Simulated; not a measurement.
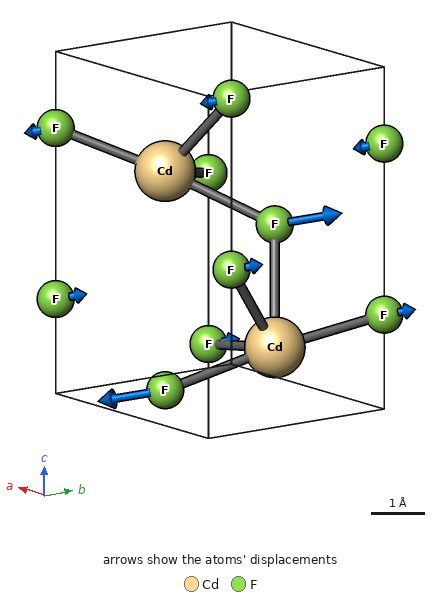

Normal modes of crystalline CdF₂ (a generated structure), at the zone centre. The optical levels lie at 66 (×2), 96, 156, 230 (×2), 234 (×2), 287, 290 (×2), 293 (×2), 301, 307 cm⁻¹. One mode is drawn. The blue arrows give the relative displacements of the atoms. Style: ball-and-stick. Shown: the cell of the calculation, from a free direction.

All numbers below come from DFT PBE+D3(BJ), scalar-relativistic, plane waves, PAW. (plane-wave cutoff 420 eV; k-point mesh 6 × 6 × 4; occupations fixed; no spin polarisation)

Frequencies are those without the non-analytic (LO–TO) term.

Question: To which level does it belong?

Answer: The level at 230 cm⁻¹. This is the E₂ mode (doubly degenerate; one member of the set is drawn), optical level 4 of 10, counted from below, Raman-active by symmetry. The Cd atoms hardly move; atoms of one kind move against one another, with no net shift of any sublattice; it stretches the Cd–F bonds (2.34 Å); the kinetic energy is shared as F 99 %, Cd 1 %.

Run time: the PBE+D3(BJ) phonon run behind this needed 5.6 min on one thread of Intel Xeon at 2.7 GHz, with a peak memory of 0.99 GiB. The command was `dft run input.yaml --threads 1 --pin off --max-ram 2560MiB --backend cpu --events-out ev --progress --plain --runs-dir out`. The host was shared with other jobs. The program was a development build.
